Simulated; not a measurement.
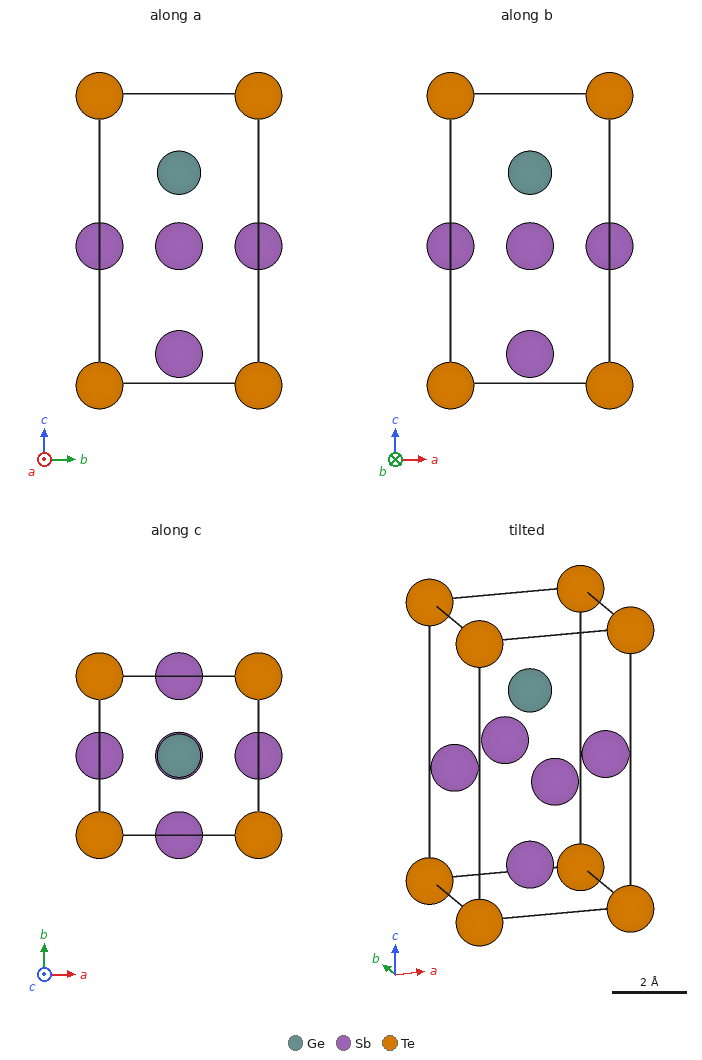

We look at a spheres-only model of the crystal along the a axis, along the b axis, along the c axis and slightly off an axis. Lines trace the edges of the conventional unit cell.

Lattice parameters: a = 4.333 Å, b = 4.333 Å, c = 7.894 Å, α = 90.00°, β = 90.00°, γ = 90.00°.

Set out the cell and atoms as a table of Wyckoff sites, with free fractional coordinates to two decimals.

Space group P4mm (No. 99).
```json
{"atom": "Ge", "site": "1b", "x": "0.50", "y": "0.50", "z": "0.73"}
{"atom": "Sb", "site": "1b", "x": "0.50", "y": "0.50", "z": "0.10"}
{"atom": "Sb", "site": "2c", "x": "0.00", "y": "0.50", "z": "0.47"}
{"atom": "Te", "site": "1a", "x": "0.00", "y": "0.00", "z": "0.99"}
```

The starting point was a structure type filled with these elements by a generator (whether the compound takes this form wasn't checked). The final geometry of a relaxation with DFT PBE, scalar-relativistic, plane waves, PAW is shown.

Run time: the PBE cell relaxation behind this (5 atoms in its input) took 5 min (wall time) on one thread of Intel Xeon at 2.7 GHz, with a peak memory of 0.7 GiB. The host was shared, so the time is rough. The program was a development build.
